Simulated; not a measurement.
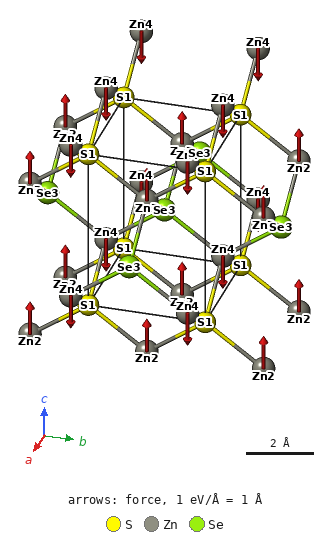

Starting geometry of solid Zn2SeS (a generated structure, set up in P-4m2) with the computed forces as red arrows. The picture is a ball-and-stick view of the cell of the calculation, seen from a free direction.

All numbers below come from DFT, PBE, plane waves, PAW. Settings: plane-wave cutoff 420 eV; k-point mesh 6 × 6 × 4; occupations fermi dirac; smearing width 0.02 eV; no spin polarisation; cell and atoms relaxed; force threshold 0.005 eV/Å.

Q: What follows when this structure is relaxed?

A: It isn't relaxed: the largest force vector, on Zn atoms, is 1.14 eV/Å. The atoms end up moving mostly along the starting forces (cosine between the two patterns 1.00). After 5 accepted moves (6 points after the start) the energy has fallen by 226 meV per atom. Largest force component: 1.1 eV/Å at the start, 0.0014 eV/Å at the end. Pressure: 20.33 GPa at the start and 0.05 GPa at the end. The SCF was repeated once at an unchanged geometry on a basis and grid sized afresh for the cell, which shifted the energy by 2.3 meV per atom at most. The largest moves relative to the cell, 0.072 Å, are those of Zn2 and Zn4. Zn4 goes along −c. Se and S stay in place. The drawn cell changes as follows: a = b 3.695 → 3.951 Å (+6.9 %), c 5.225 → 5.584 Å (+6.9 %); the volume changes by +22.2 %. Some distances before and after: Se3–Zn4 2.263 → 2.462 Å, S1–Zn2 2.263 → 2.378 Å. Bond angles that change, for instance: S1–Zn4–S1 109.5° → 112.4°, Zn2–S1–Zn2 109.5° → 112.4°, Se3–Zn4–Se3 109.5° → 106.8°. The space group stays P-4m2 (No. 115). The run took 23 s on 2 threads of Arm Neoverse V1, with other jobs on the host, peak memory 0.37 GiB.
